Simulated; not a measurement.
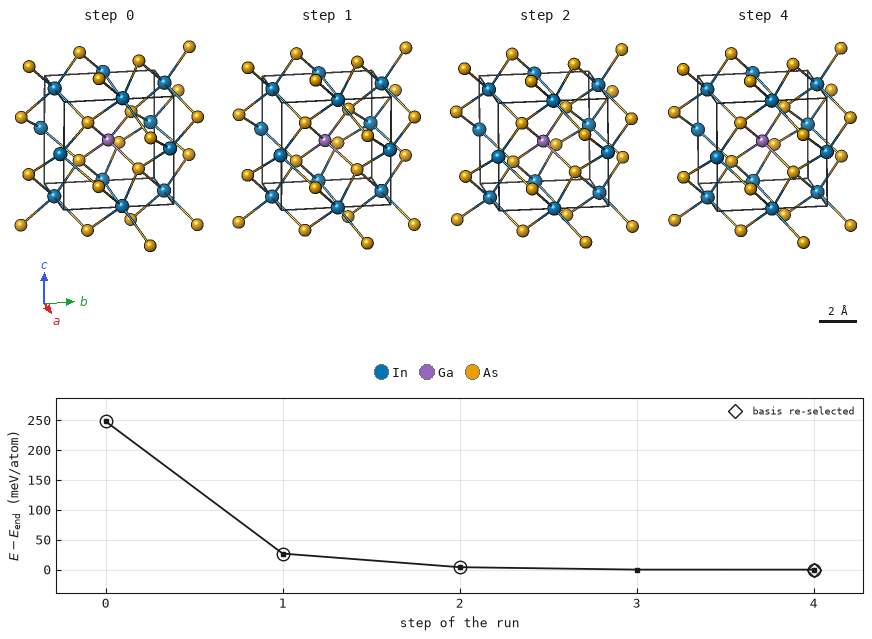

Frames of a relaxation of solid In3GaAs4 (a generated structure, set up in P1) (coarse preliminary run), marked on the history of the run. Style: ball-and-stick. Shown: the cell of the calculation, reduced to other axes, slightly off an axis. Lengths and directions refer to the drawn axes.

These are results of DFT PBE, scalar-relativistic, plane waves, PAW, not measurements.

Input
```yaml
crystal:
  lattice:
    - [6.0671943673, -0.0668213225, 0.0294874098]
    - [-0.0668213225, 6.0887451031, -0.0359517855]
    - [0.0294874098, -0.0359517855, 6.0694630024]
  atoms:
    - { symbol: In, position: [0.5051445506, -0.0056666841, 0.0023202468] }
    - { symbol: In, position: [-0.0224033553, -0.0017994832, 0.5362307536] }
    - { symbol: In, position: [0.0209437173, 0.4759092592, -0.0365432983] }
    - { symbol: Ga, position: [0.4876057754, 0.5029958321, 0.4950133272] }
    - { symbol: As, position: [0.2749730657, 0.7311709298, 0.2685004613] }
    - { symbol: As, position: [0.2553482376, 0.3097459386, 0.7436683489] }
    - { symbol: As, position: [0.7423638315, 0.7192616185, 0.7261141648] }
    - { symbol: As, position: [0.7360241772, 0.2683825891, 0.2646959956] }
basis:
  ecutwfc: 420
kpoints:
  mp_grid: { grid: [4, 4, 4] }
hamiltonian:
  xc: pbe
scf:
  occupations: { method: gaussian, width: 0.2 }
  lower_state_search: "off"
output:
  forces: true
  stress: true
  eigenvalues: true
relax:
  adjacent_minimum: "off"
  f_tol: 0.025
  max_steps: 60
  cell: { stress_tol: 0.25 }
```

Run as
```bash
dft run input.yaml --threads 4 --pin off --max-ram 8192MiB --backend cpu --events-out ev --progress --plain --runs-dir out
```

What happens along the run?

Answer. As6 moves most relative to the cell: 0.31 Å roughly along +c. Largest moves by element: As 0.31 Å, In 0.29 Å, Ga 0.08 Å. The drawn cell changes as follows: a 6.068 → 6.081 Å (+0.2 %), b 6.070 → 6.077 Å (+0.1 %), c 6.089 → 6.075 Å (−0.2 %), α 89.3° → 90.0°, β 88.7° → 90.0°, γ 89.4° → 90.0°; the volume changes by +0.1 %. Near-neighbour distances that change, for instance: In3–As6 2.196 → 2.668 Å, In1–As6 2.949 → 2.670 Å, In2–As5 2.924 → 2.669 Å, In2–As7 2.482 → 2.669 Å. Bond angles that change, for instance: As6–In2–As7 125.6° → 113.9°, In3–As6–Ga4 122.5° → 111.6°, In1–As6–In2 96.5° → 107.4°. Within 0.06 Å the space group is P1 at the start and P-43m at the end; at a tighter tolerance it can be lower. After 3 accepted moves (4 points after the start) the energy has fallen by 248 meV per atom. Largest force component: 4.8 eV/Å at the start, 0.0098 eV/Å at the end. The pressure goes from 3.10 to 0.03 GPa. At 1 point the geometry stayed and the basis and grid were re-selected for the new cell (energy shift of less than 0.05 meV per atom at most each time). The run took 2.5 min on 4 threads of Arm Neoverse N1, on a shared host, peak memory 0.92 GiB. Energy changes below include the shifts from bases selected anew. From step 0 to 1: As6 moves most (0.19 Å), volume −0.9 %, energy −221 meV per atom. From step 1 to 2: As6 moves most (0.14 Å), energy −22.8 meV per atom. From step 2 to 4: In3 moves most (0.07 Å), volume +1.0 %, energy −4.1 meV per atom.

| step | E − E(0), meV/atom | largest force component, eV/Å | pressure, GPa | volume, Å³/atom | note |
| --- | --- | --- | --- | --- | --- |
| 0 | 0.00 | 4.8003 | 3.10 | 28.022 |  |
| 1 | -221.16 | 1.4431 | 0.79 | 27.763 |  |
| 2 | -243.93 | 0.3816 | 0.58 | 27.782 |  |
| 3 | -247.98 | 0.0097 | 0.03 | 28.061 |  |
| 4 | -248.00 | 0.0098 | 0.03 | 28.061 | same geometry, new basis |
